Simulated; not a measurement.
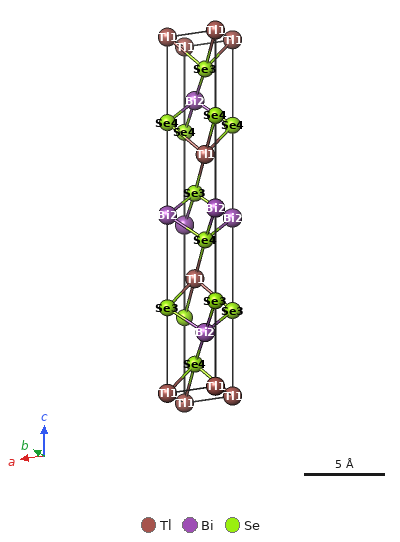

Fig. 1: The input geometry (ball-and-stick view of the cell 3 times as large as that of the calculation, set on its symmetry axes, seen at an oblique angle; atoms are numbered from 1 in the order of the input). Near neighbours in the crystal (not all of them lie inside the picture): Tl has 6 Se at 3.22 Å; Bi has 6 Se at 2.95 Å; Se has 3 Bi at 2.95 Å and 3 Tl at 3.22 Å.

Single-point calculation of TlBiSe$_{2}$

TlBiSe$_{2}$ (4 atoms in the cell), computed with DFT, r2SCAN, plane waves, PAW, no spin polarisation.

The structure was built on a prototype by a generator; it need not be a known phase. The geometry comes from this level: r2SCAN (a point of a series of strains). It belongs to a series of runs on one base structure; here: hydrostatic strain -1.2%. Figures and captions count atoms from 1; the log counts them from 0 in places.

**The input**
```yaml
crystal:
  lattice:
    - [2.1132720061, 1.2200981616, 7.51329641]
    - [-2.1132720061, 1.2200981616, 7.51329641]
    - [0.0, -2.4401963232, 7.51329641]
  atoms:
    - { symbol: Tl, position: [1.0, 0.0, 0.0] }
    - { symbol: Bi, position: [0.5, 0.5, 0.5] }
    - { symbol: Se, position: [0.2399888954, 0.2399888954, 0.2399888954] }
    - { symbol: Se, position: [0.7600111046, 0.7600111046, 0.7600111046] }
kpoints:
  mp_grid: { grid: [8, 8, 8] }
  band_path:
    path:
      - [0.0, 0.0, 0.0]
      - [0.5, 0.5, 0.5]
      - [0.8157525897, 0.1842474103, 0.5]
      - [0.5, -0.1842474103, 0.1842474103]
      - [0.5, 0.0, 0.0]
      - [0.3421237052, -0.3421237052, 0.0]
      - [0.6578762948, 0.0, 0.3421237052]
      - [0.5, 0.0, 0.5]
    npoints: 1
hamiltonian:
  xc: r2scan
scf:
  occupations: { method: fermi_dirac, width: 0.02 }
  n_extra_bands: 5
output:
  forces: true
  stress: true
  eigenvalues: true
```

Machine: 4 threads of an Arm (aarch64) CPU, shared host.

Launched with:
```bash
dft run input.yaml --threads 4 --pin off --max-ram 3686MiB --backend cpu --events-out ev --progress --plain --runs-dir out
```

**What the program printed**
```
basis.fft_grid_basis auto: the FFT boxes are laid along the combinations [[1, 0, -1], [0, 1, -1], [0, 0, 1]] of the cell's own vectors, 4.227, 4.227 and 7.900 Å long. The dense box has 32×32×60 points. Along the cell's own vectors, as sized, it would have 60×60×60, 3.52 times as many. Of the 12 symmetry operations that the crystal satisfies within crystal.symmetry.tolerance (time reversal apart; of a slab, those that keep its plane) the dense box along the cell's own vectors carries 12, and the one as laid loses 8 of those. basis.fft_grid_basis: typed keeps the cell's own vectors: state it where this run's energies or levels are differenced outside the engine with another run's, or held beside a run that keeps those vectors.
scf.n_extra_bands = 5 over 30 filled bands (N_el = 60.0): the run solves 35 bands
Engine: dft, aarch64-unknown-linux-gnu
Pseudopotentials: kind: paw
Pseudopotential: Tl, paw, valence charge 13, recommended cutoff 500 eV (meta_gga), Tl.paw
Pseudopotential: Bi, paw, valence charge 15, recommended cutoff 500 eV (meta_gga), Bi.paw
Pseudopotential: Se, paw, valence charge 16, recommended cutoff 500 eV (meta_gga), Se.paw
Functional definition: r2SCAN
  parameter k0 = 0.174
  parameter k1 = 0.065
  parameter a1 = 4.9479
  exchange = r2scan_x(k0 = k0, k1 = k1, a1 = a1)
  correlation = r2scan_c
Crystal: 4 atoms, lattice volume = 116.234 Å³
Basis set: ecut = 500 eV, 2943 PW (Γ), FFT grids on a1−a3, a2−a3, a3, exchange–correlation on 128×128×240 points (64 copies of the dense FFT grid, shifted against one another)
Bands: 35, of which v1, the nominal top of the filled ones, is band 30 counted from 1 (29 counted from 0)
Symmetry: 12 space group operations
Space group: R-3m (ITA 166), of the structure as read, at distance tolerance 4.9e-5 Å
k-points: 65 of 512
Non-local potential: Tl, projectors of the file, l = 0: 2, l = 1: 2, l = 2: 2, l = 3: 1
Non-local potential: Bi, projectors of the file, l = 0: 2, l = 1: 2, l = 2: 2, l = 3: 2
Non-local potential: Se, projectors of the file, l = 0: 2, l = 1: 2, l = 2: 3, l = 3: 1
PAW form: soft (Blöchl's): semilocal exchange-correlation on the pseudo side does not see the compensation charge
PAW frozen core: Tl, regenerated for the run's functional (the file was generated under x = pbe(κ = 0.804, μ = 0.2195149727645171), c = pbe(β = 0.06672455060314922))
PAW frozen core: Bi, regenerated for the run's functional (the file was generated under x = pbe(κ = 0.804, μ = 0.2195149727645171), c = pbe(β = 0.06672455060314922))
PAW frozen core: Se, regenerated for the run's functional (the file was generated under x = pbe(κ = 0.804, μ = 0.2195149727645171), c = pbe(β = 0.06672455060314922))
PAW one-centre angular grid: Tl, 590 points (default); XC on 160 Gauss nodes
PAW one-centre angular grid: Bi, 590 points (default); XC on 160 Gauss nodes
PAW one-centre angular grid: Se, 590 points (default); XC on 160 Gauss nodes
Initial density: superposition of atomic densities (neutral atoms: chi_scale 0, normalization atom), corrected by the library's trained network
Initial wavefunctions: pseudopotential atomic-orbital guess
Functional: x = r2scan, c = r2scan; τ floored in thin density (d = 2e-4 eV/Å³)
SCF iter   1: F=—  HF=-34827.907019 eV  |F-HF|=—  |Δ(HF+E_count)|=         —  Δρ=5.77e-3  dr2=5.20e-2  dr2_τ=1.09e-2  ethr=1.77e-3  ⟨swp⟩=7.6  Hψ=10061  notcnv=0
preconditioner: auto → Resta (q_TF=auto, 2.444 Å⁻¹)  ε∞=3.9  [insulator: Δε(μ)=0.374 eV  Ē_g=11.018 eV  σ=0.020 eV  W_gap=1.00  n_scr=28 (ndim 8)  ℏωp=18.9 eV  f_vac=0.030  D(μ)=0.00/eV (n_scr^D=0)  ε∞_Penn≈3.9]
SCF iter   2: F=—  HF=-34827.907062 eV  |F-HF|=—  |Δ(HF+E_count)|=   4.37e-5  Δρ=2.35e-3  dr2=7.05e-3  dr2_τ=5.88e-4  ethr=8.67e-5  ⟨swp⟩=2.6  Hψ=4006  notcnv=0  defer=62
SCF iter   3: F=—  HF=-34827.906677 eV  |F-HF|=—  |Δ(HF+E_count)|=   3.85e-4  Δρ=7.32e-4  dr2=7.78e-4  dr2_τ=1.63e-5  ethr=1.18e-5  ⟨swp⟩=2.0  Hψ=3321  notcnv=0  defer=62
SCF iter   4: F=—  HF=-34827.906808 eV  |F-HF|=—  |Δ(HF+E_count)|=   1.31e-4  Δρ=2.81e-4  dr2=6.35e-5  dr2_τ=6.46e-6  ethr=1.30e-6  ⟨swp⟩=2.0  Hψ=3212  notcnv=0  defer=62
SCF iter   5: F=—  HF=-34827.906845 eV  |F-HF|=—  |Δ(HF+E_count)|=   3.71e-5  Δρ=7.30e-5  dr2=5.26e-6  dr2_τ=1.95e-7  ethr=1.06e-7  ⟨swp⟩=2.0  Hψ=4163  notcnv=0  defer=62
SCF iter   6: F=—  HF=-34827.906849 eV  |F-HF|=—  |Δ(HF+E_count)|=   3.39e-6  Δρ=1.05e-5  dr2=1.65e-7  dr2_τ=3.99e-9  ethr=8.76e-9  ⟨swp⟩=2.0  Hψ=3188  notcnv=0  defer=62
SCF iter   7: F=-34827.906849 eV  HF=-34827.906849 eV  |F-HF|=7.64e-10  |Δ(HF+E_count)|=   9.82e-8  Δρ=3.19e-6  dr2=1.59e-8  dr2_τ=6.60e-10  ethr=1.67e-10  ⟨swp⟩=9.1  Hψ=10096  notcnv=0
SCF 1 converged in 7 iterations: F = -34827.906849 eV  dr2 = 1.59e-8
  greatest PAW one-centre occupation: 1.000 electrons in one spin orbital (limit 2), on the Se atom at site 3 (counted from 0), in its partial waves of l = 2
```

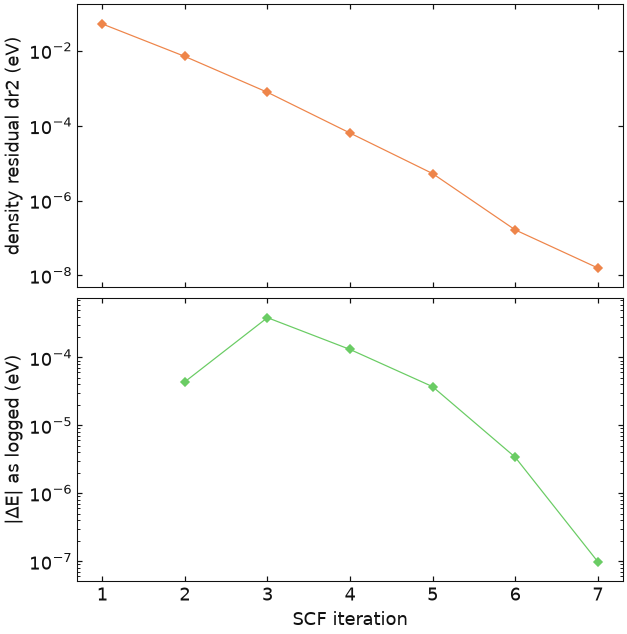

Fig. 2: Convergence of the self-consistent field: density residual dr2 and size of the energy change against the SCF iteration. The residual falls at every step.

```
NSCF: frozen V_eff on 8 k-points
SCF converged after 7 iterations
Free energy (F): -34827.906849 eV
Harris-Foulkes:  -34827.906849 eV  (|F-HF|=7.64e-10)
Internal energy: -34827.906848 eV  (E = F + TS)
E sigma→0 (E₀):  -34827.906848 eV
Entropy (-TS):   -0.000000 eV (-0.000 meV/atom)
Fermi energy:    8.906141 eV
--- Per-component energies (eV) ---
  E_band       = -914.456652
  E_kinetic    = 871.337547
  E_local      = -7545.276774  (includes V_loc(G=0)·N_el)
  E_nonlocal   = -309.263450
  E_hartree    = 3360.252357
  E_xc         = -558.284630
  E_vxc        = -527.079694  (∫ρ·V_xc dr)
  E_paw        = -24727.842023  (= ΣΔE_a)
  E_vpaw       = -157.828863  (= ΣTr[D̂ρ^β])
  E_aug_tail   = -0.000673  (compensation charges beyond the density's cutoff)
  E_vtau       = 33.153353  (kinetic-family band-sum trace: ∫τ·v_τ [+ j·A + Jᵃ·Aᵃ] dr)
  E_ewald      = -5917.214970
  E_core_change = -1.614232  (= ΣΔE_core)
  E_smearing   = -0.000000  (= −TS)
  E_closure    = -0.000000  (closes the sum)
  Σ components = -34827.906849   (vs F -34827.906849, Δ=0.00e0)
--- Forces (eV/Å), atoms counted from 1 ---
  atom   1  Tl    -0.00000000     0.00000000     0.00000000
  atom   2  Bi     0.00000000     0.00000000     0.00000000
  atom   3  Se    -0.00000000    -0.00000000    -0.00544362
  atom   4  Se     0.00000000     0.00000000     0.00544362
  max |Σ_I F_I| component: 2.89e-19 eV/Å
--- Stress (GPa, compression-positive) ---
        1.653092       0.000000       0.000000
        0.000000       1.653092      -0.000000
        0.000000      -0.000000       1.514708
  P = ⅓ Tr σ = 1.6070 GPa (16.070 kbar)
--- Band table (eV; the first three rows and the last of 65) ---
  k-point 0: bands = ["-39.4735", "-39.4735", "-39.4734", "-39.4734", "-39.4703", "-39.4702", "-39.4697", "-39.4697", "-39.4696", "-39.4696", "-15.4151", "-15.4151", "-15.4119", "-15.4005", "-15.4005", "-6.1068", "-4.5232", "-2.7435", "-2.7435", "-2.7090", "-2.6680", "-2.6680", "-1.1061", "3.0186", "6.3016", "6.4415", "6.4415", "7.1031", "7.1031", "8.7371", "9.0753", "10.4022", "10.4022", "14.1408", "14.6665"]
  k-point 1: bands = ["-39.4735", "-39.4735", "-39.4734", "-39.4734", "-39.4703", "-39.4702", "-39.4697", "-39.4697", "-39.4696", "-39.4696", "-15.4173", "-15.4122", "-15.4100", "-15.4023", "-15.4006", "-5.9714", "-4.4842", "-2.7403", "-2.7300", "-2.6996", "-2.6707", "-2.6581", "-1.1635", "2.8000", "5.8881", "6.1755", "6.3038", "7.0035", "7.0557", "8.0372", "9.8894", "10.7278", "11.2672", "13.2431", "13.8939"]
  k-point 2: bands = ["-39.4735", "-39.4735", "-39.4734", "-39.4734", "-39.4702", "-39.4702", "-39.4697", "-39.4697", "-39.4696", "-39.4696", "-15.4238", "-15.4076", "-15.4071", "-15.4029", "-15.3990", "-5.5868", "-4.3895", "-2.7456", "-2.6997", "-2.6769", "-2.6743", "-2.6376", "-1.4279", "2.6301", "4.5013", "5.6928", "6.1396", "6.8902", "7.1926", "7.6673", "10.6348", "10.8752", "11.3544", "13.1924", "13.7660"]
  k-point 64: bands = ["-39.4735", "-39.4735", "-39.4734", "-39.4734", "-39.4703", "-39.4702", "-39.4697", "-39.4697", "-39.4696", "-39.4696", "-15.4151", "-15.4151", "-15.4119", "-15.4005", "-15.4005", "-6.0365", "-4.7052", "-2.7436", "-2.7436", "-2.7090", "-2.6680", "-2.6680", "-0.7473", "2.4733", "6.4971", "6.4971", "6.9665", "6.9940", "6.9940", "7.8824", "10.1315", "10.6836", "10.6836", "12.5296", "13.8339"]
```

**File bands.tsv**
```
# k_distance	band_0	band_1	band_2	band_3	band_4	band_5	band_6	band_7	band_8	band_9	band_10	band_11	band_12	band_13	band_14	band_15	band_16	band_17	band_18	band_19	band_20	band_21	band_22	band_23	band_24	band_25	band_26	band_27	band_28	band_29	band_30	band_31	band_32	band_33	band_34
# fermi_ev = 8.906141
# lock_threshold_ev = 1e-6
# [0, 0, 0] at k_distance = 0.000000
# [0.5, 0.5, 0.5] at k_distance = 0.418138
# [0.8157525897, 0.1842474103, 0.5] at k_distance = 1.356934
# [0.5, -0.1842474103, 0.1842474103] at k_distance = 1.650026
# [0.5, 0, 0] at k_distance = 2.197831
# [0.3421237052, -0.3421237052, 0] at k_distance = 2.725671
# [0.6578762948, 0, 0.3421237052] at k_distance = 3.008081
# [0.5, 0, 0.5] at k_distance = 3.477479
# levels_relative_to = fermi_ev
# free_energy_ev = -34827.906849
# largest_residual_norms_ev = 5.281e-4 4.773e-4 5.361e-4 6.261e-4 4.955e-4 5.582e-4 5.459e-4 6.664e-4 6.165e-4 6.124e-4 1.536e-3 1.432e-3 1.425e-3 1.297e-3 1.278e-3 8.939e-4 6.962e-4 7.974e-4 7.751e-4 7.795e-4 7.547e-4 8.622e-4 7.086e-4 2.171e-3 1.797e-3 1.863e-3 2.310e-3 1.586e-3 2.916e-3 2.381e-3 8.351e-4 1.550e-3 2.428e-3 1.774e-3 2.412e-3
0.000000	-48.379620	-48.379620	-48.379564	-48.379564	-48.376418	-48.376374	-48.375856	-48.375856	-48.375772	-48.375772	-24.321252	-24.321252	-24.318082	-24.306665	-24.306665	-15.012913	-13.429333	-11.649656	-11.649656	-11.615106	-11.574173	-11.574173	-10.012224	-5.887579	-2.604510	-2.464599	-2.464599	-1.803029	-1.803029	-0.169075	0.169124	1.496014	1.496014	5.234674	5.760354
0.418138	-48.379616	-48.379616	-48.379568	-48.379568	-48.376412	-48.376380	-48.375854	-48.375854	-48.375775	-48.375775	-24.321255	-24.321255	-24.318076	-24.306672	-24.306672	-14.942648	-13.611375	-11.649753	-11.649753	-11.615134	-11.574153	-11.574153	-9.653403	-6.432825	-2.409079	-2.409079	-1.939674	-1.912097	-1.912097	-1.023745	1.225326	1.777507	1.777507	3.623415	4.927774
1.356934	-48.379665	-48.379590	-48.379580	-48.379528	-48.376317	-48.376317	-48.375790	-48.375753	-48.375745	-48.375715	-24.327567	-24.323963	-24.306962	-24.305761	-24.303537	-13.296005	-13.214711	-11.657619	-11.592821	-11.561797	-11.517281	-11.512514	-11.464180	-6.161150	-4.852709	-4.520655	-3.847731	-2.749969	-1.918981	-1.664326	2.071672	2.146007	3.395690	3.781692	4.553759
1.650026	-48.379665	-48.379590	-48.379580	-48.379528	-48.376317	-48.376317	-48.375790	-48.375753	-48.375745	-48.375715	-24.327567	-24.323963	-24.306962	-24.305761	-24.303537	-13.296005	-13.214711	-11.657619	-11.592821	-11.561797	-11.517281	-11.512514	-11.464180	-6.161150	-4.852709	-4.520655	-3.847731	-2.749969	-1.918981	-1.664326	2.071672	2.146007	3.395690	3.781692	4.553759
2.197831	-48.379667	-48.379581	-48.379578	-48.379539	-48.376337	-48.376324	-48.375806	-48.375802	-48.375740	-48.375671	-24.340609	-24.317134	-24.312553	-24.301824	-24.296203	-13.508623	-13.364614	-11.661968	-11.599055	-11.570493	-11.548737	-11.459579	-11.179248	-6.267010	-4.754746	-3.721329	-3.269692	-2.647714	-2.445653	-2.268018	2.318644	2.927056	2.982683	4.024270	4.615826
2.725671	-48.379665	-48.379590	-48.379580	-48.379528	-48.376317	-48.376317	-48.375790	-48.375750	-48.375747	-48.375716	-24.326739	-24.324816	-24.306544	-24.305034	-24.304645	-13.256319	-13.242615	-11.664644	-11.595026	-11.562318	-11.538150	-11.511954	-11.442532	-6.121667	-4.968480	-4.419238	-3.981756	-2.723283	-2.082170	-1.280961	1.454827	2.705593	3.102356	4.169460	4.236817
3.008081	-48.379665	-48.379590	-48.379580	-48.379528	-48.376317	-48.376317	-48.375790	-48.375750	-48.375747	-48.375716	-24.326739	-24.324816	-24.306544	-24.305034	-24.304645	-13.256319	-13.242615	-11.664644	-11.595026	-11.562318	-11.538150	-11.511954	-11.442532	-6.121667	-4.968480	-4.419238	-3.981756	-2.723283	-2.082170	-1.280961	1.454827	2.705593	3.102356	4.169460	4.236817
3.477479	-48.379673	-48.379581	-48.379572	-48.379538	-48.376338	-48.376326	-48.375805	-48.375801	-48.375743	-48.375669	-24.340622	-24.317138	-24.312557	-24.301824	-24.296208	-13.465076	-13.395358	-11.706707	-11.598143	-11.590400	-11.548728	-11.542787	-11.035303	-5.753114	-5.599433	-3.918795	-3.890247	-1.973749	-1.854508	-0.490638	0.310735	1.450702	1.939509	4.078491	5.381998
```

**Results in brief**

| quantity | value |
| --- | --- |
| outcome | converged |
| space group (tolerance 0.01 Å) | R-3m (166) |
| electrons treated | 60 |
| free energy | −34827.9068 eV |
| Fermi energy | 8.906 eV |
| band gap | 0.34 eV |
| pressure | 1.61 GPa |
| largest force (length of the vector) | 0.005 eV/Å |
| wall time | 13 s (CPU time 50 s) |
| peak memory | 0.82 GiB |

**Remarks**

Spin–orbit coupling is left out, which matters for Bi and Tl.
